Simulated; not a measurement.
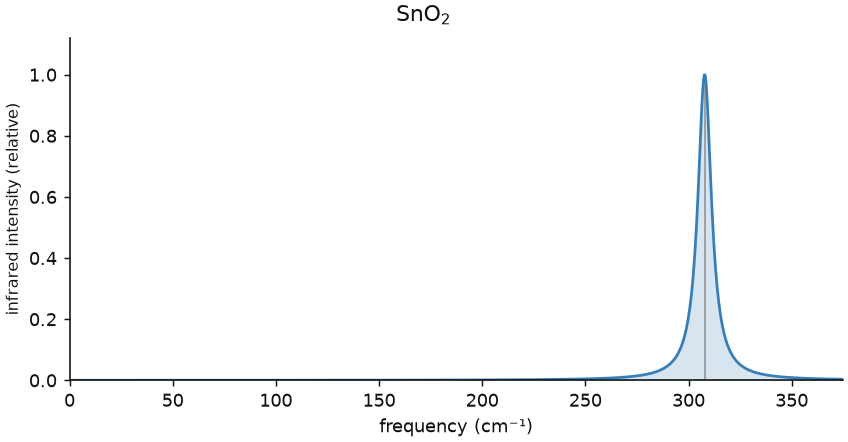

Calculation: perturbation theory at the zone centre of a relaxed insulator, optical modes (intensities summed over a level), dielectric tensors and Born charges, a negative frequency is imaginary, spin-unpolarised plane waves. Level: PBEsol.

- periodic directions: 3
- potentials: PAW
- wave cutoff: 420 eV
- k mesh: 8×8×8

Starting cell:
```yaml
crystal:
  lattice:
    - [0.00000, 2.54217, 2.54217]
    - [2.54217, 0.00000, 2.54217]
    - [2.54217, 2.54217, 0.00000]
  atoms:
    - { symbol: Sn, position: [0.00000, 0.00000, 0.00000] }
    - { symbol: O, position: [0.25000, 0.25000, 0.25000] }
    - { symbol: O, position: [0.75000, 0.75000, 0.75000] }
```

**Figure.** Infrared spectrum of the zone-centre phonons for SnO₂, space group Fm-3m (No. 225) (cell built by us, not taken from a database). Lines are broadened by Lorentzians of 8 cm⁻¹ full width; the spectrum is scaled to its strongest line. These are zero-field (TO) frequencies; inactive modes don't show.

The strongest infrared line is at 307.8 cm⁻¹, the only infrared-active level.

Caveats: response not fully shown to be converged on the k mesh.

Input file:
```
crystal:
  lattice:
    - [0.0, 2.5421658042, 2.5421658042]
    - [2.5421658042, 0.0, 2.5421658042]
    - [2.5421658042, 2.5421658042, 0.0]
  atoms:
    - { symbol: Sn, position: [0.0, 0.0, 0.0] }
    - { symbol: O, position: [0.25, 0.25, 0.25] }
    - { symbol: O, position: [0.75, 0.75, 0.75] }
kpoints:
  mp_grid: { grid: [8, 8, 8] }
hamiltonian:
  xc: pbesol
scf:
  occupations: { method: fixed }
phonons:
  method: dfpt
  dielectric: true
  qpoints: [[0, 0, 0]]
  rigid_motions: translations
```

Launched with:
```bash
dft run input.yaml --threads 2 --pin off --max-ram 2211MiB --backend cpu --events-out ev --progress --plain --runs-dir out
```

The PBEsol phonon run behind this took 35 s of wall time on 2 threads of Arm Neoverse V1, with a peak memory of 0.67 GiB. The host was shared, so the time is rough. The program was a development build.
